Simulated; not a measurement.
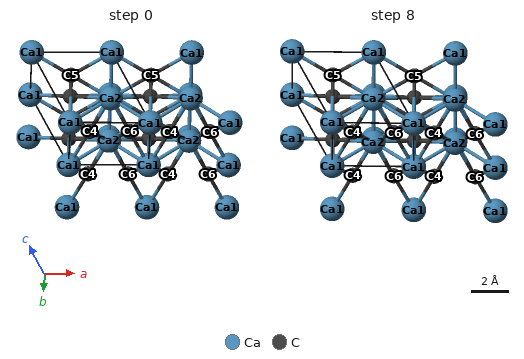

The structure of crystalline CaC2 (built on the SiO2-122 type type) before (left) and after (right) a relaxation, at one scale.

The picture is a ball-and-stick view of the cell of the calculation, repeated 2 × 2 × 1 with one cell outlined, seen from a free direction.

Theory: DFT, r2SCAN+rVV10, plane waves, PAW.

Input file:
```yaml
crystal:
  lattice:
    - [-2.2469239742, 2.2469239742, 3.052092267]
    - [2.2469239742, -2.2469239742, 3.052092267]
    - [2.2469239742, 2.2469239742, -3.052092267]
  atoms:
    - { symbol: Ca, position: [0.0, 0.0, 0.0] }
    - { symbol: Ca, position: [0.75, 0.25, 0.5] }
    - { symbol: C, position: [0.375, 0.6249889548, 0.7499889548] }
    - { symbol: C, position: [1.3749889548, 0.625, 1.2499889548] }
    - { symbol: C, position: [0.3750110452, 0.125, -0.2499889548] }
    - { symbol: C, position: [0.875, -0.3749889548, 0.2500110452] }
kpoints:
  mp_grid: { grid: [8, 8, 8] }
hamiltonian:
  xc: r2scan
  dispersion: rvv10
scf:
  occupations: { method: fermi_dirac, width: 0.03 }
relax:
  f_tol: 0.01
  cell: {}
  max_steps: 120
```

Launched with:
```bash
dft run input.yaml --threads 2 --pin off --max-ram 2211MiB --backend cpu --events-out ev --progress --plain --runs-dir out
```

Describe what moved and what it gained.

Answer. No atom moves by more than 0.005 Å relative to the cell. The drawn cell changes as follows: a = b = c 4.406 → 4.494 Å (+2.0 %), α 118.7° → 120.0°, β 118.7° → 120.0°, γ 92.3° → 90.0°; the volume changes by +4.2 %. Among the contacts that change: Ca1–C3 2.550 → 2.635 Å, Ca1–Ca2 2.716 → 2.752 Å, Ca1–C3 (another image) 2.625 → 2.635 Å. The space group (tolerance 0.01 Å) goes from I4_1/amd (No. 141) to Fd-3m (No. 227). After 6 accepted moves (8 points after the start) the energy has fallen by 50.2 meV per cell of the calculation. Largest force component: 0.00023 eV/Å at the start, under 0.0001 eV/Å at the end. Pressure: 5.31 GPa at the start and 0.00 GPa at the end. The line search rejected the trial step at point 5 of the run, counted from 0. At 1 point the geometry stayed and the basis and grid were re-selected for the new cell (energy shift of 0.6 meV per cell of the calculation at most each time).

Cost: the r2SCAN+rVV10 relaxation behind this (6 atoms in its input) took 76 s on 2 threads of Intel Xeon 6975P-C (Granite Rapids), with a peak memory of 0.67 GiB. The host was shared, so the time is rough. The program was a development build.
